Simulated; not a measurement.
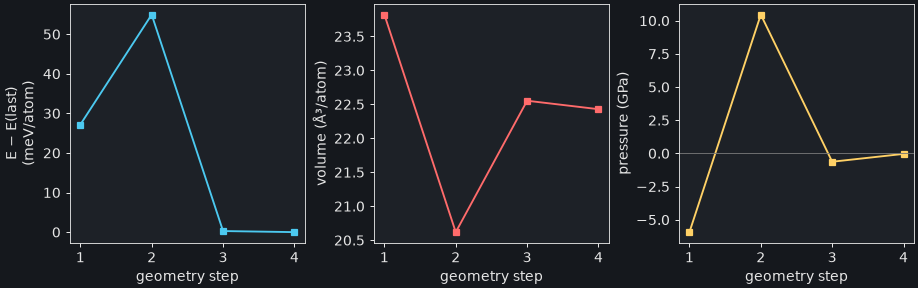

History of a geometry optimisation. Hf (P6_3/mmc, 4 atoms in the cell); DFT r2SCAN, scalar-relativistic, plane waves, PAW; cutoff 500 eV, 6×6×2 k-mesh, Gaussian smearing of 0.1 eV. Atoms and cell relax. A closing SCF on a freshly chosen basis isn't drawn.

The optimisation met its thresholds at geometry 4, counting the start as the first. The energy fell by about 27 meV/atom from the first step to the last. Step 2 went uphill and was rejected by the line search. All forces vanish by symmetry, so only the cell moves. The volume shrinks from 23.8 to 22.4 Å³ per atom (−6 %), overshooting to 20.6 at step 2, as the pressure goes from −5.9 GPa to about 0 GPa.

Time and hardware: the r2SCAN cell relaxation behind this (4 atoms in its input) took 36 s on one thread (processor not recorded). The program was a development build.
